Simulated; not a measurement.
System: rocksalt CsI, space group Fm-3m, 2 atoms in the primitive cell, relaxed with r2SCAN; cubic a = 7.786 Å. Starting point: PBE, built-in PAW set, no spin polarisation, no spin-orbit coupling, 4×4×4 k mesh, 420 eV cutoff, fixed occupations. Many-body step: G0W0 with empty bands 191, screening cutoff 80 eV and frequency treatment contour deformation.

In PBE the smallest gap over these k points is 3.92 eV, with direct gaps of 3.92 eV at Γ, 4.58 eV at X and 5.93 eV at W.

What does G0W0 give?

Over the k points that were corrected, the smallest gap goes from 3.92 eV in PBE (direct at Γ) to 5.88 eV in G0W0 (direct at Γ), a change of +1.96 eV (+50 %). Counted from the valence top, the lowest empty level moves by +1.96 eV at Γ, +2.03 eV at X and +2.13 eV at W; over the 8 points that were corrected the shifts run from +1.95 to +2.14 eV: a spread of 0.19 eV on a mean of 2.05 eV, so one scissor shift describes this level well. The quasiparticle weight (renormalisation factor) lies between 0.80 and 0.85 for the top filled and first empty levels.

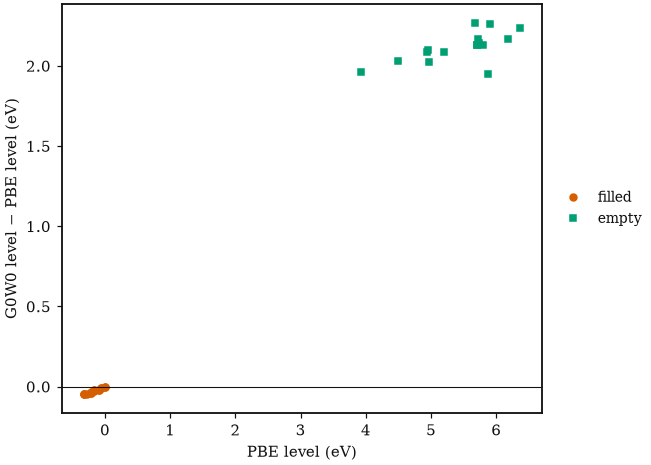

Change of each level from PBE to G0W0 against its PBE energy, both sets counted from their own valence top.

```csv
k point,PBE direct gap (eV),G0W0 direct gap (eV)
Γ,3.92,5.88
X,4.58,6.63
W,5.93,8.10
```

Spin-orbit coupling is left out, which matters for Cs and I. The usual form of CsI is CsCl-type. Bands, cutoffs and mesh are finite, so these values aren't at the basis limit.

Time and hardware: the run behind this (2 atoms in its input) needed 21 s on 2 threads of Intel Xeon Platinum 8488C (Sapphire Rapids), with a peak memory of 0.6 GiB. Command: `dft run input.yaml --threads 2 --pin off --max-ram 3686MiB --backend cpu --events-out ev --progress --plain --runs-dir out`. The host was shared, and the program was a development build.
